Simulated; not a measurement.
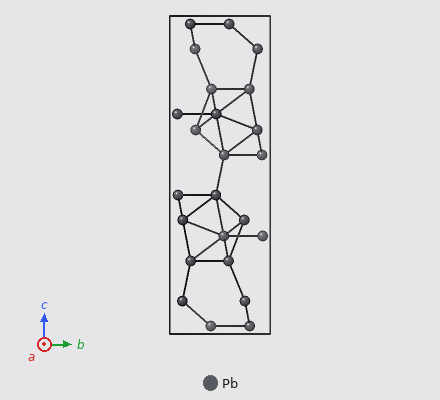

The structure, seen along [100]; the drawing may span several cells.

Structure (in its standard cell), the end point of a relaxation with the program, DFT PBEsol, scalar-relativistic, plane waves, PAW; the starting structure was generated, so it need not be a known form of this composition:

```
CELL_PARAMETERS angstrom
8.59069 0.00000 0.00000
-4.29534 7.43975 0.00000
0.00000 0.00000 23.56838
ATOMIC_POSITIONS crystal
Pb 0.12569 0.87431 0.89631
Pb 0.12569 0.25137 0.89631
Pb 0.74863 0.87431 0.89631
Pb 0.20765 0.79235 0.77035
Pb 0.58471 0.79235 0.77035
Pb 0.20765 0.41529 0.77035
Pb 0.53754 0.46246 0.69177
Pb 0.53754 0.07508 0.69177
Pb 0.92492 0.46246 0.69177
Pb 0.79579 0.20421 0.97490
Pb 0.40841 0.20421 0.97490
Pb 0.79579 0.59159 0.97490
Pb 0.79235 0.20765 0.22965
Pb 0.79235 0.58471 0.22965
Pb 0.41529 0.20765 0.22965
Pb 0.87431 0.12569 0.10369
Pb 0.25137 0.12569 0.10369
Pb 0.87431 0.74863 0.10369
Pb 0.20421 0.79579 0.02510
Pb 0.20421 0.40841 0.02510
Pb 0.59159 0.79579 0.02510
Pb 0.46246 0.53754 0.30823
Pb 0.07508 0.53754 0.30823
Pb 0.46246 0.92492 0.30823
Pb 0.45902 0.54098 0.56298
Pb 0.45902 0.91804 0.56298
Pb 0.08196 0.54098 0.56298
Pb 0.54098 0.45902 0.43702
Pb 0.91804 0.45902 0.43702
Pb 0.54098 0.08196 0.43702
Pb 0.87087 0.12913 0.35844
Pb 0.87087 0.74174 0.35844
Pb 0.25826 0.12913 0.35844
Pb 0.12913 0.87087 0.64156
Pb 0.74174 0.87087 0.64156
Pb 0.12913 0.25826 0.64156
```

Q: What does the kinematic electron diffraction pattern along [100] look like at 80 kV (B = 0.5 Å²)?

A: The spots form an oblique net whose two shortest vectors correspond to d = 7.86 Å and 7.09 Å, 72.5° apart. They are 0 0 3 and 0 -1 1. The pattern has symmetry 2. The lattice centring (R) removes all reflections that break −h + k + l = 3n; reflections such as 0 2 -2, 0 2 4 are allowed by the space group alone, but for these atoms absent or too weak to see.

Strongest reflections with d > 2.30 Å, one of each family (|F|² from tabulated Gaussian fits of the electron scattering factors, times a small damping for the curvature of the Ewald sphere):

```json
{"hkl": "0 2 -8", "d (Å)": "2.309", "I (strongest = 100)": "100"}
{"hkl": "0 3 3", "d (Å)": "2.365", "I (strongest = 100)": "78"}
{"hkl": "0 2 1", "d (Å)": "3.674", "I (strongest = 100)": "77"}
{"hkl": "0 2 7", "d (Å)": "2.496", "I (strongest = 100)": "61"}
{"hkl": "0 0 9", "d (Å)": "2.619", "I (strongest = 100)": "59"}
{"hkl": "0 1 -4", "d (Å)": "4.619", "I (strongest = 100)": "43"}
```

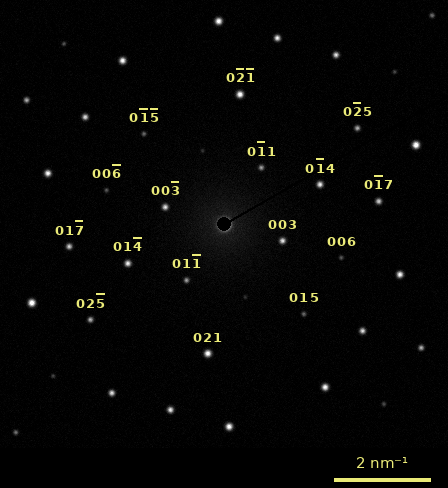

Calculated pattern, seen from the source side with [100] pointing towards the source.

Time and hardware: the PBEsol cell relaxation behind this (12 atoms in its input) took 7.6 min of wall time on one thread (processor not recorded). The program was a development build.
